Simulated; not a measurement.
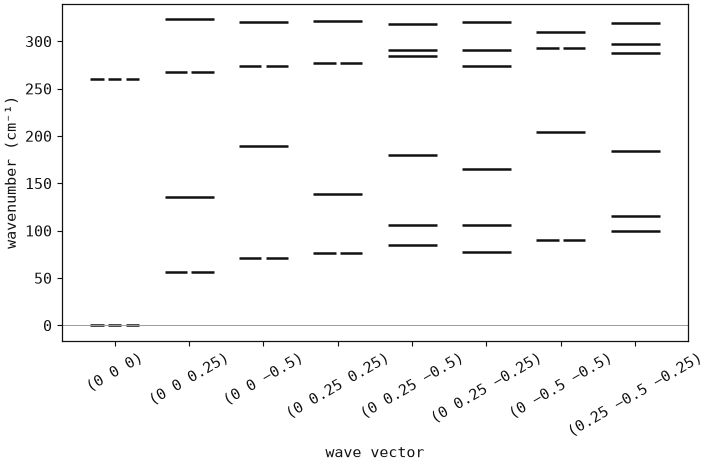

Plotted: phonon frequencies at several wave vectors (in fractions of the reciprocal vectors of the given cell) for ZnS, space group F-43m (No. 216) (cell built by us, not taken from a database). Imaginary frequencies are drawn as negative.

Starting cell:
```xyz
2
Lattice="0.0000 2.7217 2.7217 2.7217 0.0000 2.7217 2.7217 2.7217 0.0000" Properties=species:S:1:pos:R:3 pbc="T T T"
Zn    1.3609    1.3609    1.3609
S     0.0000    0.0000    0.0000
```

Calculation: harmonic phonon frequencies at the irreducible points of a q mesh with atoms at rest in the given cell, q in fractions of the reciprocal cell vectors, no long-range term at q = 0, imaginary frequencies are negative, the first points where there are many; plane waves with PAW datasets. Level: PBE, no spin polarisation.

- wave cutoff: 420 eV
- k mesh: 8×8×8
- occupations: fixed
- pressure: 0 GPa
- phonon method: linear response
- q mesh: 4×4×4

> Are there unstable modes?

No frequency is imaginary, so the structure is stable to these displacements at the wave vectors computed.

> What is the highest frequency?

The highest mode among the wave vectors computed lies at 323.0 cm⁻¹, at (0 0 0.25) (at the zone centre itself the field of polar modes is left out).

Caveats: response not fully shown to be converged on the k mesh.

The computed values:

| at | frequency (cm⁻¹) |
| --- | --- |
| (0 0 0) | 0.0 |
| (0 0 0) | 0.0 |
| (0 0 0) | 0.0 |
| (0 0 0) | 260.1 |
| (0 0 0) | 260.1 |
| (0 0 0) | 260.1 |
| (0 0 0.25) | 56.2 |
| (0 0 0.25) | 56.2 |
| (0 0 0.25) | 135.5 |
| (0 0 0.25) | 267.2 |
| (0 0 0.25) | 267.2 |
| (0 0 0.25) | 323.0 |
| (0 0 −0.5) | 70.8 |
| (0 0 −0.5) | 70.8 |
| (0 0 −0.5) | 189.1 |
| (0 0 −0.5) | 273.7 |
| (0 0 −0.5) | 273.7 |
| (0 0 −0.5) | 319.8 |
| (0 0.25 0.25) | 76.3 |
| (0 0.25 0.25) | 76.3 |
| (0 0.25 0.25) | 138.4 |
| (0 0.25 0.25) | 277.3 |
| (0 0.25 0.25) | 277.3 |
| (0 0.25 0.25) | 321.2 |
| (0 0.25 −0.5) | 85.1 |
| (0 0.25 −0.5) | 105.4 |
| (0 0.25 −0.5) | 179.5 |
| (0 0.25 −0.5) | 283.9 |
| (0 0.25 −0.5) | 290.5 |
| (0 0.25 −0.5) | 318.2 |
| (0 0.25 −0.25) | 77.2 |
| (0 0.25 −0.25) | 105.8 |
| (0 0.25 −0.25) | 164.9 |
| (0 0.25 −0.25) | 274.2 |
| (0 0.25 −0.25) | 290.2 |
| (0 0.25 −0.25) | 320.3 |
| (0 −0.5 −0.5) | 89.8 |
| (0 −0.5 −0.5) | 89.8 |
| (0 −0.5 −0.5) | 204.2 |
| (0 −0.5 −0.5) | 293.2 |
| (0 −0.5 −0.5) | 293.2 |
| (0 −0.5 −0.5) | 309.3 |
| (0.25 −0.5 −0.25) | 99.3 |
| (0.25 −0.5 −0.25) | 115.6 |
| (0.25 −0.5 −0.25) | 184.0 |
| (0.25 −0.5 −0.25) | 287.4 |
| (0.25 −0.5 −0.25) | 296.8 |
| (0.25 −0.5 −0.25) | 318.8 |

The PBE phonon run behind this took 3.7 min of wall time on one thread of Intel Xeon at 2.7 GHz, with a peak memory of 0.92 GiB. Command: `dft run input.yaml --threads 1 --pin off --max-ram 2560MiB --backend cpu --events-out ev --progress --plain --runs-dir out`. The host was shared, so the time is rough. The program was a development build.
